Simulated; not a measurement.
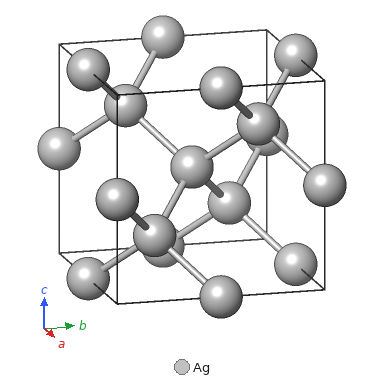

System: Ag, space group Fd-3m (No. 227). The picture shows the conventional cell.

Starting cell:
```xyz
2
Lattice="0.0000 2.9650 2.9650 2.9650 0.0000 2.9650 2.9650 2.9650 0.0000" Properties=species:S:1:pos:R:3 pbc="T T T"
Ag    0.7413    0.7413    0.7413
Ag    5.1888    5.1888    5.1888
```

One of the inputs:
```
crystal:
  lattice:
    - [0.0, 2.9249412899, 2.9249412899]
    - [2.9249412899, 0.0, 2.9249412899]
    - [2.9249412899, 2.9249412899, 0.0]
  atoms:
    - { symbol: Ag, position: [0.125, 0.125, 0.125] }
    - { symbol: Ag, position: [0.875, 0.875, 0.875] }
hamiltonian:
  xc: lda
  pseudopotentials:
    kind: paw
    paw:
      Ag: "pseudopotentials/Ag.paw"
basis:
  ecutwfc: 420
  fft_grid_basis: typed
kpoints:
  mp_grid: { grid: [10, 10, 10], shift: [0, 0, 0] }
magnetization:
  spin_polarized: false
scf:
  occupations: { method: fermi_dirac, width: 0.1 }
  lower_state_search: "off"
output:
  stress: true
  write_density: true
  write_potential: true
  elf: true
  volumetric_format: npy
```

Method: plane-wave DFT, scalar-relativistic PAW made under PBE with cores redone for the functional, no dispersion; the given relaxed cell is scaled uniformly, energy at zero smearing counts from the unscaled cell, pressure at the given Fermi-Dirac smearing is positive in compression. Level: LDA, no spin polarisation.

```tsv
setting	value
wave cutoff	420 eV
smearing width	0.1 eV
k mesh	10×10×10
```

V(given) is 26.07 Å³/atom.

Describe the result: the energy change per atom against V/V(given). The V/V(given) takes the values 0.88, 0.92, 0.96, 1.00, 1.04, 1.08, 1.12.

A third-order Birch–Murnaghan fit gives V0 = 26.07 Å³/atom, B0 = 52.2 GPa and B′ = 5.5. The energy change per atom is 80.79 meV at V/V(given) 0.88 and 47.82 meV at 1.12; the lowest computed point is at V/V(given) 1.00 (0.00 meV), in a single well.

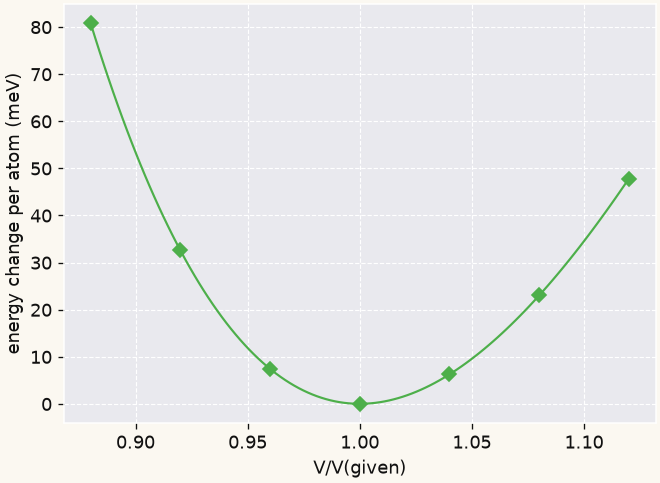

Cost: 7 timed runs behind this (inputs of 2 atoms) took 1.1 to 1.6 s of wall time each (median 1.5 s), on 2 threads (processor not recorded). The program was a development build.
